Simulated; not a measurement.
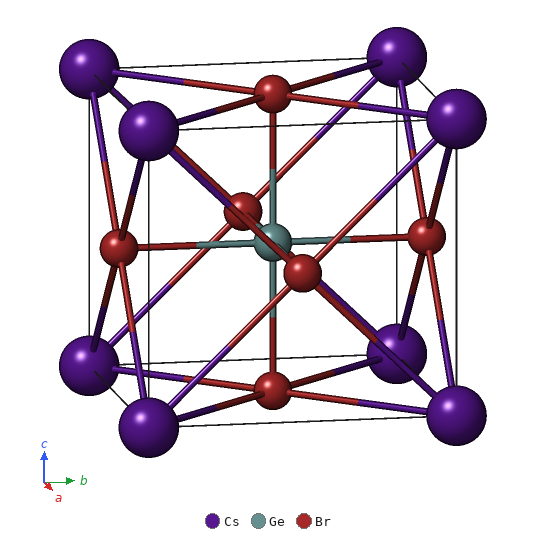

The crystal in a ball-and-stick representation, seen slightly off an axis. Atoms at the boundary of the conventional unit cell (the box) are drawn once for each face, edge or corner they touch.

CsGeBr3, space group P4/mmm (No. 123), a = 5.696 Å, b = 5.696 Å, c = 5.505 Å, α = 90.00°, β = 90.00°, γ = 90.00°. The structure was taken from a structure type filled with these elements by a generator (whether the compound takes this form wasn't checked). The cell was then strained or its atoms displaced on purpose. An electronic-structure calculation with the program was run on it.

This one geometry was computed with an electronic-structure code (DFT, plane waves, PAW) at three levels of theory: r2SCAN, HSE06 and PBE. It was relaxed with r2SCAN and then strained.

> How does the band gap change with the level of theory?

PBE: a gap of 0.72 eV, direct; r2SCAN: a gap of 0.85 eV, direct; HSE06: a gap of 1.21 eV, direct.

> Collect the results in a table.

| level | cutoff (eV) | k-mesh of the run's cell | gap (eV) | pressure (GPa) |
| --- | --- | --- | --- | --- |
| r2SCAN | 500 | 6×6×6 | 0.85 | -1.1 |
| HSE06 | 420 | 4×4×4 | 1.21 | -0.6 |
| PBE | 420 | 6×6×6 | 0.72 | -0.2 |

Gaps are taken on the k-mesh, the band path or extra points of each run.

Wall time of the runs with 5 atoms in the input: PBE single point, 16 s; r2SCAN single point, 34 s; HSE06 single point, 8.3 min. They ran on 2 threads (processor not recorded). Launch command: `dft run input.yaml --threads 2 --pin off --max-ram 2211MiB --backend cpu --events-out ev --progress --plain --runs-dir out`. This isn't a like-for-like benchmark. The program was a development build.
